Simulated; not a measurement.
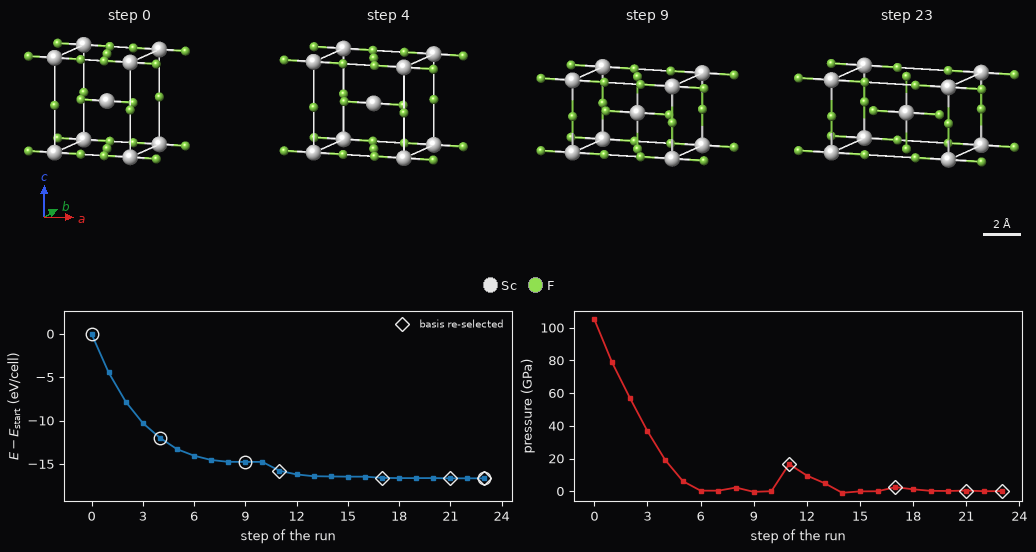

Frames of a relaxation of a crystal of ScF3 (a generated structure, set up in Immm) (coarse preliminary run), marked on the history of the run. Style: ball-and-stick. Shown: the conventional cell (2 times the calculation's cell), slightly off an axis. Lengths and directions refer to the drawn axes.

The calculation used an electronic-structure code, DFT PBE, scalar-relativistic, plane waves, PAW.

Input file:
```yaml
crystal:
  lattice:
    - [-2.18095514, 2.26226886, 2.5999031]
    - [2.18095514, -2.26226886, 2.5999031]
    - [2.18095514, 2.26226886, -2.5999031]
  atoms:
    - { symbol: Sc, position: [0.0, 0.0, 0.0] }
    - { symbol: F, position: [0.5, 0.5, 0.0] }
    - { symbol: F, position: [0.0, 0.34491675, 0.34491675] }
    - { symbol: F, position: [0.0, 0.65508325, 0.65508325] }
basis:
  ecutwfc: 420
kpoints:
  mp_grid: { grid: [6, 6, 6] }
hamiltonian:
  xc: pbe
scf:
  occupations: { method: gaussian, width: 0.1 }
  lower_state_search: "off"
output:
  forces: true
  stress: true
  eigenvalues: true
relax:
  adjacent_minimum: "off"
  f_tol: 0.04
  max_steps: 70
  cell: { stress_tol: 0.4 }
```

Run as
```bash
dft run input.yaml --threads 1 --pin off --max-ram 2560MiB --backend cpu --events-out ev --progress --plain --runs-dir out
```

> Describe the path.

The energy falls by 16.654 eV per cell of the calculation in 19 accepted moves (23 points after the start). Largest force component: 4.9 eV/Å at the start, 0.007 eV/Å at the end. The pressure goes from 105.09 to 0.05 GPa. At 4 points the geometry stayed and the basis and grid were re-selected for the new cell (energy shift of 1.023 eV per cell of the calculation at most each time). The largest moves relative to the cell, 0.42 Å, are those of F3 and F4. F4 goes along +a. Sc stays in place. The volume changes by +33.2 %, with a 4.362 → 6.746 Å (+54.7 %), b 4.525 → 5.091 Å (+12.5 %), c 5.200 → 3.981 Å (−23.4 %). Some distances before and after: F3–F4 1.353 → 2.926 Å, Sc1–F2 2.600 → 1.991 Å, Sc1–F3 1.504 → 1.910 Å. New near contacts form: Sc1–F2 (2.60 → 1.99 Å). The space group stays Immm (No. 71). Energy changes below include the shifts from bases selected anew. From step 0 to 4: F atoms move most (0.10 Å), volume +17.4 %, energy −11.976 eV per cell of the calculation. From step 4 to 9: F atoms move most (0.05 Å), volume −11.4 %, energy −2.779 eV per cell of the calculation. From step 9 to 23: F atoms move most (0.23 Å), volume +28.1 %, energy −1.899 eV per cell of the calculation.

Limits of the set-up: without a dispersion correction the spacing of layers or molecules that only dispersion holds together is unreliable.

Cost: the PBE cell relaxation behind this (4 atoms in its input) took 57 s of wall time on one thread of AMD EPYC 7R43 (Zen 3), with a peak memory of 0.43 GiB. The host was shared, so the time is rough. The program was a development build.
